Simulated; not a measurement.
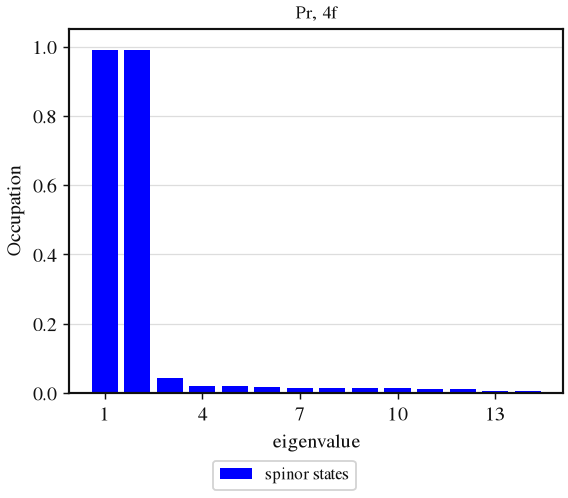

Describe the figure.

Eigenvalues of the local occupation matrix of the f shell (Löwdin-orthogonalised atomic projectors). System: PrIO, space group P4/nmm (No. 129), 6 atoms in the cell, PbFCl type. Computed with an electronic-structure code: DFT PBEsol+U, non-collinear, scalar-relativistic, plane waves, PAW, Ueff = 4 eV on Pr atom 1 f; Ueff = 4 eV on Pr atom 2 f, 4×4×3 k mesh, Gaussian smearing of 0.05 eV.

Counting eigenvalues over 0.6 as filled, Pr has 2 filled f states (f²); the eigenvalues sum to 2.2. The small eigenvalues come from mixing with neighbours' orbitals.

The run is magnetic, with a net spin moment of 3.9 μB a cell, so time reversal doesn't pair the spinor levels. The run may have settled in a state above the lowest, so this need not be the ground state. Start of the run: canted directions held. Such runs often end in metastable states, so this need not be the lowest one. Moments were held by a constraint, so this isn't a free state. The cell is at −11 GPa in this functional.

Timing: the run behind this (6 atoms in its input) took 1.8 min of wall time on 4 threads of Arm Neoverse V1, with a peak memory of 1.5 GiB. The host was shared with other jobs. The program was a development build.
